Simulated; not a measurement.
A series of calculations on Te2Mo

Part 1: Relaxation

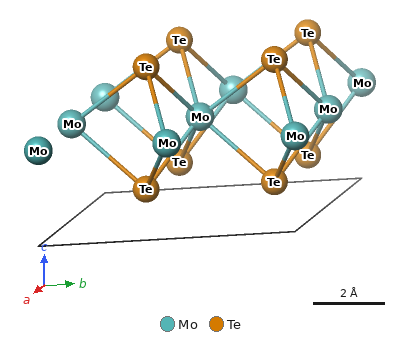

A slab of composition Te2Mo, before the relaxation. A ball-and-stick model of the 2 × 2 repeat of the cell, outlined in the plane, without the vacuum, seen slightly off an axis.

Computed with an electronic-structure code, DFT PBE+D3(BJ), scalar-relativistic, plane waves, PAW.

Input
```yaml
crystal:
  lattice:
    - [3.77581424, 0.0, 0.0]
    - [-1.88790712, 3.2699510518, 0.0]
    - [0.0, 0.0, 32.0]
  atoms:
    - { symbol: Mo, position: [0.0, 0.0, 0.5] }
    - { symbol: Te, position: [0.3333333333, 0.6666666667, 0.5553877608] }
    - { symbol: Te, position: [0.3333333333, 0.6666666667, 0.4446122392] }
  periodic: [true, true, false]
basis:
  ecutwfc: 420
kpoints:
  mp_grid: { grid: [12, 12, 1] }
hamiltonian:
  xc: pbe
  dispersion: d3bj
scf:
  occupations: { method: gaussian, width: 0.02 }
output:
  forces: true
  stress: true
  eigenvalues: true
  write_density: true
  write_potential: true
  elf: true
  volumetric_format: npy
relax:
  adjacent_minimum: "off"
  f_tol: 0.005
  max_steps: 80
  cell: { stress_2d_tol: 0.02 }
```

Command:
```bash
dft run input.yaml --threads 1 --pin off --max-ram 2560MiB --backend cpu --events-out ev --progress --plain --runs-dir out
```

> Predict the outcome.

The largest moves relative to the cell and the layer's centre, 0.044 Å, are those of Te2 and Te3. Te2 goes along the normal (+c). Mo stays in place. In the plane the drawn cell goes a 7.552 → 7.009 Å (−7.2 %), b 7.552 → 7.009 Å (−7.2 %). Near-neighbour distances that change, for instance: Mo1–Te2 2.810 → 2.719 Å. Among the angles between lasting bonds that change: Te2–Mo1–Te3 78.2° → 83.8°, Te2–Mo1–Te2 84.4° → 80.2°, Mo1–Te3–Mo1 84.4° → 80.2°. The energy falls by 0.249 eV per cell of the calculation in 5 accepted moves (6 points after the start). The largest force component goes from 0.55 to 0.00083 eV/Å. The SCF was repeated once at an unchanged geometry on a basis and grid sized afresh for the cell, which shifted the energy by 1.8 meV per cell of the calculation at most.

The structure at the end:

```xyz
3
Lattice="3.5044 0.0000 0.0000 -1.7522 3.0349 0.0000 0.0000 0.0000 32.0000" Properties=species:S:1:pos:R:3 pbc="T T T"
Mo    1.7522    3.0349   16.0000
Te    0.0000    2.0233   17.8167
Te    0.0000    2.0233   14.1833
```

After the run, drawn alike:

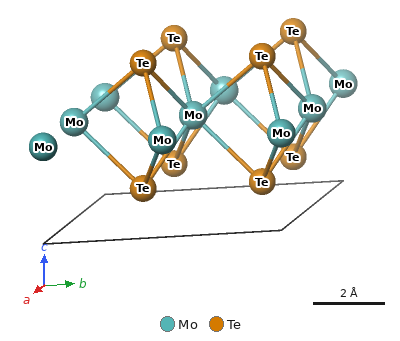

Part 2: Relaxation

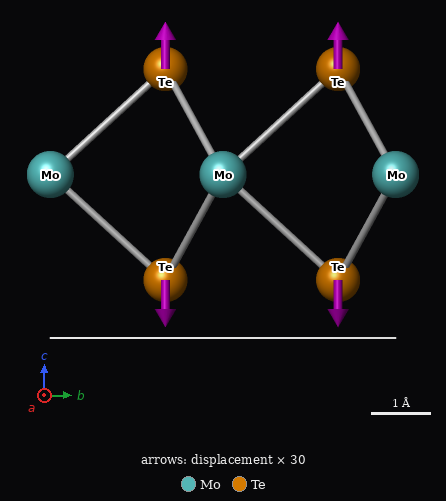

A relaxation of a slab of composition Te2Mo. The starting structure is drawn; purple arrows show the displacements, 30 times their true length.

Style: ball-and-stick. Shown: the 2 × 2 repeat of the cell, outlined in the plane, without the vacuum, along the a axis.

Case: biaxial strain -0.020, atoms relaxed.

Level of theory: DFT PBE+D3(BJ), scalar-relativistic, plane waves, PAW. (plane-wave cutoff 420 eV; k-point mesh 12 × 12 × 1; occupations gaussian; smearing width 0.02 eV; no spin polarisation; atoms relaxed in a fixed cell; force threshold 0.01 eV/Å; at most 40 steps)

> Which element moves most?

Tellurium: up to 0.027 Å, against 0.000 Å for molybdenum.

> What happened in the run?

Over 2 accepted moves (3 points after the start) the energy falls by 10.6 meV per cell of the calculation. The largest force component goes from 0.39 to 0.002 eV/Å. The line search rejected the trial step at point 1 of the run, counted from 0. The largest moves relative to the layer's centre, 0.027 Å, are those of Te atoms. Mo stays in place. The cell doesn't change. Some distances before and after: Mo–Te 2.689 → 2.708 Å. The run took 46 s on 1 thread of Intel(R) Xeon(R) 6975P-C (Granite Rapids), with other jobs on the host, peak memory 0.59 GiB.

Part 3: A change

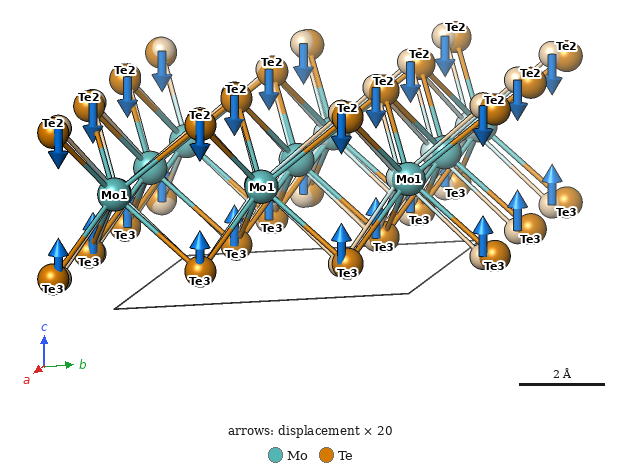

A slab of composition Te2Mo, drawn pale, and a changed version of it, drawn solid. The blue arrows show how the atoms are displaced (without the part that the change of the cell carries along), magnified 20 times. A ball-and-stick model of the 2 × 2 repeat of the cell, outlined in the plane, without the vacuum, seen slightly off an axis.

Theory: DFT PBE+D3(BJ), scalar-relativistic, plane waves, PAW. Set-up: plane-wave cutoff 420 eV; k-point mesh 12 × 12 × 1; occupations gaussian; smearing width 0.02 eV; no spin polarisation.

**What was done to the structure, and with what result?**

The sheet is strained in its plane (biaxially) by +4.0 %. The atoms are relaxed. In the plane the drawn cell goes a 7.009 → 7.289 Å (+4.0 %), b 7.009 → 7.289 Å (+4.0 %). The largest moves relative to the cell and the layer's centre, 0.050 Å, are those of Te2 and Te3. Te2 goes along the normal (−c). Mo stays in place. Some distances before and after: Mo–Te 2.719 → 2.748 Å. The space group stays P-6m2 (No. 187). Energy change: +35.5 meV per atom.
